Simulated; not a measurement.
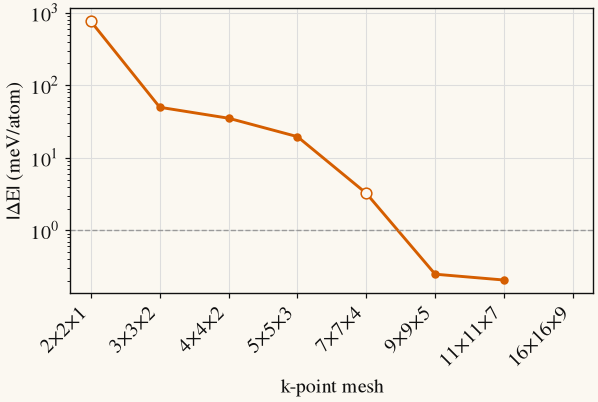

One cell, run at 8 values of the k-point mesh.
- system: Lu (P6_3/mmc, 2 atoms in the cell)
- method: DFT, LDA (PW92), plane waves (420 eV) with PAW, scalar-relativistic; Fermi–Dirac smearing of 0.1 eV
ΔE is the free energy less its value at the densest setting, 16×16×9.
Dashed lines or grey bands mark the tolerance: 1 meV/atom.
On logarithmic panels, open markers lie below the reference value and filled ones above.

Question: What is enough for the free energy to 1 meV/atom?

Answer: The free energy is within 1 meV/atom of the densest setting's value from 9×9×5 on. It is off by 760 meV/atom at 2×2×1, 35 meV/atom at 4×4×2 and 3.2 meV/atom at 7×7×4.

Timing: 8 timed runs behind this (inputs of 2 atoms) needed 0.27 to 2.7 s of wall time each (median 0.56 s), on 2 threads of AMD EPYC 9R45 (Zen 5). The hosts were shared, so the times are rough. The program was a development build.
